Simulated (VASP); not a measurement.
# Geometry relaxation, with input and output: GeSi$_{2}$ (part 1 of 4)

The run: geometry relaxation of GeSi$_{2}$ (P4/mmm, 6 atoms in the cell). Method and program: Kohn-Sham DFT of a periodic cell, PBE, VASP PAW PBE potentials, recommended, no spin polarisation (VASP 6.6.1).

The structure was made by a generator; it need not be a known phase.

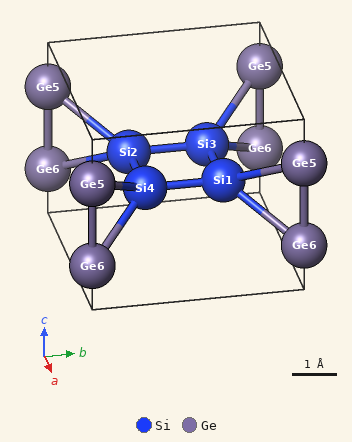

Fig. 1: The structure as given in the input (ball-and-stick view of the cell of the calculation, seen at an oblique angle; atoms are numbered from 1 in the order of the input). An atom can appear more than once, as a periodic image.

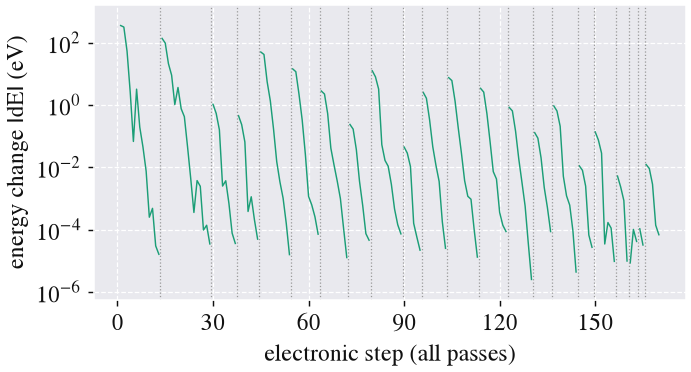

Fig. 2: Convergence of the self-consistent field: energy change |dE| against the electronic step. Each stretch between dotted lines is the SCF of one geometry step of a relaxation. The 22 ionic steps take 2 to 16 electronic steps each. The density is held fixed in the first few steps, and dE rises again when its update begins.

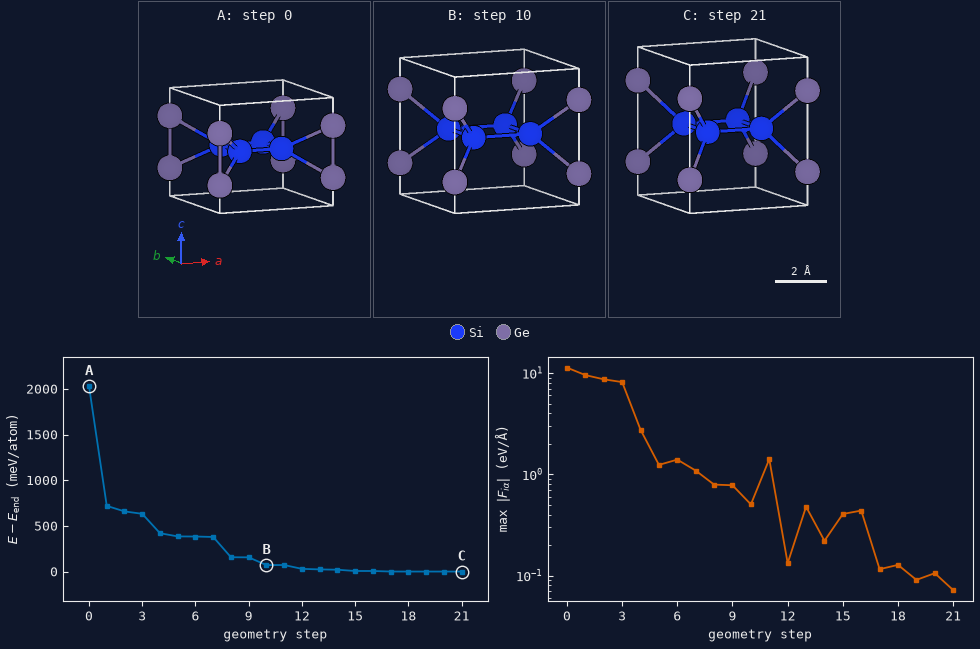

Fig. 3: Frames of the relaxation (ball-and-stick view of the cell of the calculation, seen slightly off an axis) above the curves, on which the letters mark them (steps are counted from 0).

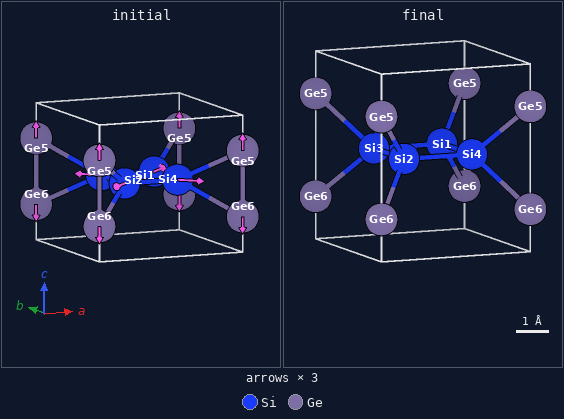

Fig. 4: Before (left) and after (right) the relaxation, at one scale (ball-and-stick view of the cell of the calculation, seen slightly off an axis). The pink arrows give the displacements (without the part carried along by the change of the cell), magnified 3 times. The largest moves relative to the cell, 0.32 Å, are those of Si1, Si2, Si3 and Si4. By element the largest moves are Si 0.32 Å, Ge 0.20 Å. Cell: a = b 4.947 → 5.144 Å (+4.0 %), c 4.377 → 6.004 Å (+37.2 %). Volume +48.3 %. Distances before and after: Ge5–Ge6 2.109 → 3.287 Å, Si1–Si3 1.827 → 2.348 Å, Si1–Ge5 2.445 → 2.571 Å. Near contacts open: Ge5–Ge6 (2.11 → 3.29 Å). Among the angles that change: Si1–Ge6–Si2 128.9° → 100.5°, Ge5–Si1–Ge6 51.1° → 79.5°, Si1–Ge6–Ge5 115.5° → 129.7°. The space group stays P4/mmm (No. 123). The energy falls by 2030 meV per atom in 21 geometry steps. The largest force component goes from 11 to 0.072 eV/Å. (Atoms are counted from 1 in the order of the input.)

These pictures come from the run below.

**INCAR**
```
SYSTEM = Si2Ge
PREC = Normal
ENCUT = 520
EDIFF = 1E-4
ISMEAR = 0
SIGMA = 0.15
LREAL = .False.
LASPH = .True.
NELM = 60
ALGO = Fast
ISIF = 3
LWAVE = .False.
LCHARG = .False.
GGA = PE
IBRION = 2
NSW = 24
EDIFFG = -0.08
```

**KPOINTS**
```
regular mesh
0
Gamma
  4 4 4
  0 0 0
```

**POSCAR**
```
Si2Ge
1.0
    4.9472023600      0.0000000000      0.0000000000
    0.0000000000      4.9472023600      0.0000000000
    0.0000000000      0.0000000000      4.3769046300
Si Ge
4 2
Direct
    0.6846354300      0.6846354300      0.5000000000
    0.3153645700      0.3153645700      0.5000000000
    0.3153645700      0.6846354300      0.5000000000
    0.6846354300      0.3153645700      0.5000000000
    0.0000000000      0.0000000000      0.7408699600
    0.0000000000      0.0000000000      0.2591300400
```

Launched with:
```bash
cat potpaw_PBE.64/Si/POTCAR potpaw_PBE.64/Ge_d/POTCAR > POTCAR
mpirun -np 1 vasp_std > vasp.out
```

**OSZICAR**
```
N       E                     dE             d eps       ncg     rms          rms(c)
DAV:   1     0.357299014095E+03    0.35730E+03   -0.21374E+04  1100   0.333E+03
DAV:   2     0.377279733625E+02   -0.31957E+03   -0.31408E+03   976   0.713E+02
DAV:   3    -0.164155462825E+02   -0.54144E+02   -0.53052E+02  1134   0.182E+02
DAV:   4    -0.190208633356E+02   -0.26053E+01   -0.25786E+01  1150   0.431E+01
DAV:   5    -0.190885450491E+02   -0.67682E-01   -0.67612E-01  1254   0.707E+00    0.134E+01
RMM:   6    -0.158543734049E+02    0.32342E+01   -0.73083E+00  1119   0.931E+00    0.753E+00
RMM:   7    -0.156597607075E+02    0.19461E+00   -0.23797E+00  1133   0.638E+00    0.383E+00
RMM:   8    -0.156147783873E+02    0.44982E-01   -0.38796E-01  1155   0.331E+00    0.684E-01
RMM:   9    -0.156222939732E+02   -0.75156E-02   -0.11234E-01  1217   0.208E+00    0.315E-01
RMM:  10    -0.156225439125E+02   -0.24994E-03   -0.13698E-02  1195   0.722E-01    0.170E-01
RMM:  11    -0.156230251413E+02   -0.48123E-03   -0.48284E-03  1125   0.460E-01    0.727E-02
RMM:  12    -0.156229952148E+02    0.29927E-04   -0.10053E-03   975   0.182E-01    0.201E-02
RMM:  13    -0.156230112964E+02   -0.16082E-04   -0.23400E-04   686   0.928E-02
   1 F= -.15623011E+02 E0= -.15605742E+02  d E =-.156230E+02
       N       E                     dE             d eps       ncg     rms          rms(c)
DAV:   1    -0.153707292066E+03   -0.13808E+03   -0.14276E+04  1192   0.131E+03    0.661E+01
RMM:   2    -0.561541398722E+02    0.97553E+02   -0.64611E+02  1516   0.182E+02    0.396E+01
RMM:   3    -0.348140652238E+02    0.21340E+02   -0.51087E+02  1148   0.194E+02    0.105E+01
RMM:   4    -0.257303116054E+02    0.90838E+01   -0.47286E+01  1193   0.545E+01    0.862E+00
RMM:   5    -0.267660307966E+02   -0.10357E+01   -0.56678E+01  1168   0.645E+01    0.536E+00
RMM:   6    -0.231042621465E+02    0.36618E+01   -0.16422E+01  1075   0.412E+01    0.225E+00
RMM:   7    -0.238644189816E+02   -0.76016E+00   -0.72411E+00  1161   0.227E+01    0.209E+00
RMM:   8    -0.234410010070E+02    0.42342E+00   -0.15808E+00  1161   0.111E+01    0.797E-01
RMM:   9    -0.234867162175E+02   -0.45715E-01   -0.59147E-01  1403   0.530E+00    0.563E-01
RMM:  10    -0.234910816624E+02   -0.43654E-02   -0.46594E-01  1183   0.517E+00    0.361E-01
RMM:  11    -0.234907268938E+02    0.35477E-03   -0.77319E-02  1198   0.159E+00    0.263E-01
RMM:  12    -0.234869820635E+02    0.37448E-02   -0.29145E-02  1350   0.826E-01    0.184E-01
RMM:  13    -0.234845266947E+02    0.24554E-02   -0.15887E-02  1211   0.105E+00    0.727E-02
RMM:  14    -0.234846233597E+02   -0.96665E-04   -0.65337E-03  1266   0.486E-01    0.226E-02
RMM:  15    -0.234847611207E+02   -0.13776E-03   -0.14771E-03   984   0.163E-01    0.248E-02
RMM:  16    -0.234847957406E+02   -0.34620E-04   -0.31512E-04   628   0.872E-02
   2 F= -.23484796E+02 E0= -.23479245E+02  d E =-.786178E+01
       N       E                     dE             d eps       ncg     rms          rms(c)
DAV:   1    -0.245392658623E+02   -0.10545E+01   -0.18278E+01  1124   0.500E+01    0.506E+00
RMM:   2    -0.240027600417E+02    0.53651E+00   -0.19473E+00  1145   0.140E+01    0.263E+00
RMM:   3    -0.238428422306E+02    0.15992E+00   -0.87875E-01  1172   0.870E+00    0.572E-01
RMM:   4    -0.238453421345E+02   -0.24999E-02   -0.23017E-01  1296   0.394E+00    0.456E-01
RMM:   5    -0.238490411238E+02   -0.36990E-02   -0.49416E-02  1405   0.166E+00    0.312E-01
RMM:   6    -0.238497250584E+02   -0.68393E-03   -0.54565E-03  1240   0.649E-01    0.936E-02
RMM:   7    -0.238496480733E+02    0.76985E-04   -0.20069E-03  1172   0.311E-01    0.197E-02
RMM:   8    -0.238496839383E+02   -0.35865E-04   -0.63647E-04   824   0.185E-01
   3 F= -.23849684E+02 E0= -.23845540E+02  d E =-.822667E+01
       N       E                     dE             d eps       ncg     rms          rms(c)
DAV:   1    -0.243061482928E+02   -0.45650E+00   -0.75411E+00  1226   0.334E+01    0.323E+00
RMM:   2    -0.240716728761E+02    0.23448E+00   -0.72418E-01  1150   0.903E+00    0.165E+00
RMM:   3    -0.240065767510E+02    0.65096E-01   -0.32086E-01  1172   0.541E+00    0.375E-01
RMM:   4    -0.240061953229E+02    0.38143E-03   -0.81421E-02  1321   0.236E+00    0.283E-01
RMM:   5    -0.240073274560E+02   -0.11321E-02   -0.15798E-02  1415   0.940E-01    0.190E-01
RMM:   6    -0.240075355672E+02   -0.20811E-03   -0.24116E-03  1175   0.510E-01    0.688E-02
RMM:   7    -0.240074861066E+02    0.49461E-04   -0.69715E-04   925   0.202E-01
   4 F= -.24007486E+02 E0= -.24003072E+02  d E =-.838447E+01
       N       E                     dE             d eps       ncg     rms          rms(c)
DAV:   1    -0.744169297083E+02   -0.50409E+02   -0.79795E+02  1250   0.241E+02    0.471E+01
RMM:   2    -0.323786899812E+02    0.42038E+02   -0.18385E+02  1168   0.183E+02    0.172E+01
RMM:   3    -0.268093923999E+02    0.55693E+01   -0.28751E+01  1151   0.587E+01    0.104E+01
RMM:   4    -0.254625571546E+02    0.13468E+01   -0.68749E+00  1210   0.184E+01    0.707E+00
RMM:   5    -0.252923533476E+02    0.17020E+00   -0.17407E+00  1292   0.931E+00    0.192E+00
RMM:   6    -0.252770292015E+02    0.15324E-01   -0.41694E-01  1333   0.426E+00    0.317E-01
RMM:   7    -0.252804684274E+02   -0.34392E-02   -0.78069E-02  1328   0.157E+00    0.424E-01
RMM:   8    -0.252814949816E+02   -0.10266E-02   -0.10644E-02  1333   0.606E-01    0.755E-02
RMM:   9    -0.252816517568E+02   -0.15678E-03   -0.17286E-03  1101   0.265E-01    0.338E-02
RMM:  10    -0.252816674582E+02   -0.15701E-04   -0.51752E-04   819   0.142E-01
   5 F= -.25281667E+02 E0= -.25274666E+02  d E =-.965866E+01
       N       E                     dE             d eps       ncg     rms          rms(c)
DAV:   1    -0.397826253635E+02   -0.14501E+02   -0.25622E+02  1260   0.178E+02    0.235E+01
RMM:   2    -0.280038086903E+02    0.11779E+02   -0.36958E+01  1170   0.699E+01    0.104E+01
RMM:   3    -0.257970005923E+02    0.22068E+01   -0.64817E+00  1189   0.165E+01    0.426E+00
RMM:   4    -0.254669886531E+02    0.33001E+00   -0.14617E+00  1215   0.101E+01    0.250E+00
RMM:   5    -0.254927629970E+02   -0.25774E-01   -0.29015E-01  1372   0.386E+00    0.967E-01
RMM:   6    -0.254915951573E+02    0.11678E-02   -0.46379E-02  1225   0.198E+00    0.236E-01
RMM:   7    -0.254922148535E+02   -0.61970E-03   -0.16587E-02  1347   0.879E-01    0.132E-01
RMM:   8    -0.254924729641E+02   -0.25811E-03   -0.28572E-03  1262   0.406E-01    0.867E-02
RMM:   9    -0.254925441647E+02   -0.71201E-04   -0.85930E-04   921   0.178E-01
   6 F= -.25492544E+02 E0= -.25480755E+02  d E =-.986953E+01
       N       E                     dE             d eps       ncg     rms          rms(c)
DAV:   1    -0.283100707740E+02   -0.28176E+01   -0.74963E+01  1118   0.152E+02    0.948E+00
RMM:   2    -0.260545433763E+02    0.22555E+01   -0.75981E+00  1159   0.312E+01    0.504E+00
RMM:   3    -0.255258759061E+02    0.52867E+00   -0.26920E+00  1182   0.167E+01    0.137E+00
RMM:   4    -0.254848065916E+02    0.41069E-01   -0.73626E-01  1240   0.760E+00    0.565E-01
RMM:   5    -0.254966074053E+02   -0.11801E-01   -0.20432E-01  1325   0.379E+00    0.468E-01
RMM:   6    -0.255002299306E+02   -0.36225E-02   -0.33446E-02  1207   0.188E+00    0.290E-01
RMM:   7    -0.254992464721E+02    0.98346E-03   -0.11868E-02  1259   0.898E-01    0.111E-01
RMM:   8    -0.254993551314E+02   -0.10866E-03   -0.21340E-03  1241   0.381E-01    0.671E-02
RMM:   9    -0.254993425128E+02    0.12619E-04   -0.46184E-04   814   0.213E-01
   7 F= -.25499343E+02 E0= -.25481255E+02  d E =-.987633E+01
       N       E                     dE             d eps       ncg     rms          rms(c)
DAV:   1    -0.257372215461E+02   -0.23787E+00   -0.43193E+00  1098   0.300E+01    0.257E+00
RMM:   2    -0.255689432890E+02    0.16828E+00   -0.44816E-01  1159   0.731E+00    0.131E+00
RMM:   3    -0.255318316649E+02    0.37112E-01   -0.13708E-01  1167   0.334E+00    0.405E-01
RMM:   4    -0.255283014993E+02    0.35302E-02   -0.37055E-02  1248   0.172E+00    0.182E-01
RMM:   5    -0.255288954373E+02   -0.59394E-03   -0.78970E-03  1257   0.768E-01    0.130E-01
RMM:   6    -0.255289695314E+02   -0.74094E-04   -0.17876E-03  1129   0.486E-01    0.369E-02
RMM:   7    -0.255290151557E+02   -0.45624E-04   -0.75249E-04   838   0.230E-01
   8 F= -.25529015E+02 E0= -.25509839E+02  d E =-.990600E+01
       N       E                     dE             d eps       ncg     rms          rms(c)
DAV:   1    -0.380960584054E+02   -0.12567E+02   -0.26648E+02  1138   0.312E+02    0.197E+01
RMM:   2    -0.300316749970E+02    0.80644E+01   -0.20745E+01  1148   0.560E+01    0.107E+01
RMM:   3    -0.267769077825E+02    0.32548E+01   -0.13074E+01  1166   0.407E+01    0.137E+00
RMM:   4    -0.268302338057E+02   -0.53326E-01   -0.24116E+00  1237   0.134E+01    0.949E-01
RMM:   5    -0.268468735441E+02   -0.16640E-01   -0.55924E-01  1321   0.613E+00    0.536E-01
RMM:   6    -0.268577157985E+02   -0.10842E-01   -0.90699E-02  1291   0.263E+00    0.398E-01
RMM:   7    -0.268605538943E+02   -0.28381E-02   -0.22055E-02  1227   0.148E+00    0.114E-01
RMM:   8    -0.268610120385E+02   -0.45814E-03   -0.62993E-03  1324   0.586E-01    0.351E-02
RMM:   9    -0.268611553710E+02   -0.14333E-03   -0.97387E-04   869   0.193E-01    0.321E-02
RMM:  10    -0.268612282164E+02   -0.72845E-04   -0.39381E-04   626   0.120E-01
   9 F= -.26861228E+02 E0= -.26847485E+02  d E =-.133221E+01
       N       E                     dE             d eps       ncg     rms          rms(c)
DAV:   1    -0.269059786870E+02   -0.44823E-01   -0.74165E-01  1104   0.115E+01    0.118E+00
RMM:   2    -0.268773796029E+02    0.28599E-01   -0.58449E-02  1158   0.298E+00    0.626E-01
RMM:   3    -0.268668730319E+02    0.10507E-01   -0.32877E-02  1169   0.190E+00    0.965E-02
RMM:   4    -0.268670327419E+02   -0.15971E-03   -0.66265E-03  1257   0.686E-01    0.829E-02
RMM:   5    -0.268670903416E+02   -0.57600E-04   -0.13416E-03  1080   0.308E-01    0.501E-02
RMM:   6    -0.268671121672E+02   -0.21826E-04   -0.25322E-04   643   0.133E-01
  10 F= -.26867112E+02 E0= -.26853155E+02  d E =-.133810E+01
       N       E                     dE             d eps       ncg     rms          rms(c)
DAV:   1    -0.294184245061E+02   -0.25513E+01   -0.43444E+01  1096   0.615E+01    0.773E+00
RMM:   2    -0.277668066140E+02    0.16516E+01   -0.41218E+00  1141   0.180E+01    0.422E+00
RMM:   3    -0.274305283803E+02    0.33628E+00   -0.17273E+00  1192   0.839E+00    0.160E+00
RMM:   4    -0.273845745236E+02    0.45954E-01   -0.42564E-01  1164   0.612E+00    0.520E-01
RMM:   5    -0.273730083493E+02    0.11566E-01   -0.13034E-01  1233   0.288E+00    0.266E-01
RMM:   6    -0.273765225268E+02   -0.35142E-02   -0.40097E-02  1385   0.141E+00    0.216E-01
RMM:   7    -0.273767005718E+02   -0.17804E-03   -0.42865E-03  1221   0.446E-01    0.531E-02
RMM:   8    -0.273767255455E+02   -0.24974E-04   -0.91165E-04   958   0.215E-01
  11 F= -.27376726E+02 E0= -.27357535E+02  d E =-.509613E+00
       N       E                     dE             d eps       ncg     rms          rms(c)
DAV:   1    -0.349474870920E+02   -0.75708E+01   -0.15900E+02  1130   0.111E+02    0.160E+01
RMM:   2    -0.288590552963E+02    0.60884E+01   -0.15732E+01  1139   0.342E+01    0.851E+00
RMM:   3    -0.275230528690E+02    0.13360E+01   -0.59478E+00  1196   0.142E+01    0.305E+00
RMM:   4    -0.273390706533E+02    0.18398E+00   -0.10717E+00  1198   0.998E+00    0.674E-01
RMM:   5    -0.273676068573E+02   -0.28536E-01   -0.33144E-01  1332   0.404E+00    0.736E-01
RMM:   6    -0.273713534145E+02   -0.37466E-02   -0.47369E-02  1357   0.168E+00    0.629E-01
RMM:   7    -0.273725271540E+02   -0.11737E-02   -0.15014E-02  1170   0.103E+00    0.398E-01
RMM:   8    -0.273715837821E+02    0.94337E-03   -0.39415E-03  1164   0.533E-01    0.475E-02
RMM:   9    -0.273716836211E+02   -0.99839E-04   -0.12975E-03   986   0.239E-01    0.585E-02
RMM:  10    -0.273716967039E+02   -0.13083E-04   -0.26666E-04   628   0.118E-01
  12 F= -.27371697E+02 E0= -.27358350E+02  d E =-.504585E+00
       N       E                     dE             d eps       ncg     rms          rms(c)
DAV:   1    -0.308100494097E+02   -0.34384E+01   -0.79938E+01  1106   0.115E+02    0.986E+00
RMM:   2    -0.282080391718E+02    0.26020E+01   -0.91192E+00  1160   0.310E+01    0.538E+00
RMM:   3    -0.276780786445E+02    0.52996E+00   -0.35656E+00  1187   0.165E+01    0.179E+00
RMM:   4    -0.276124917484E+02    0.65587E-01   -0.86011E-01  1187   0.861E+00    0.506E-01
RMM:   5    -0.276197537547E+02   -0.72620E-02   -0.32839E-01  1333   0.464E+00    0.313E-01
RMM:   6    -0.276239662036E+02   -0.42124E-02   -0.47668E-02  1390   0.160E+00    0.290E-01
RMM:   7    -0.276243211535E+02   -0.35495E-03   -0.48868E-03  1298   0.540E-01    0.218E-01
RMM:   8    -0.276244589030E+02   -0.13775E-03   -0.15863E-03  1091   0.290E-01    0.469E-02
RMM:   9    -0.276243721789E+02    0.86724E-04   -0.64153E-04   901   0.168E-01
  13 F= -.27624372E+02 E0= -.27611207E+02  d E =-.757260E+00
       N       E                     dE             d eps       ncg     rms          rms(c)
DAV:   1    -0.284645079462E+02   -0.84005E+00   -0.17202E+01  1090   0.420E+01    0.497E+00
RMM:   2    -0.278179151780E+02    0.64659E+00   -0.16904E+00  1144   0.122E+01    0.270E+00
RMM:   3    -0.276736319433E+02    0.14428E+00   -0.69228E-01  1176   0.584E+00    0.910E-01
```

Run time: the PBE cell relaxation behind this (6 atoms in its input) took 4.3 min on one MPI rank of Intel Xeon Platinum 8559C (Emerald Rapids). The host was shared with other jobs.
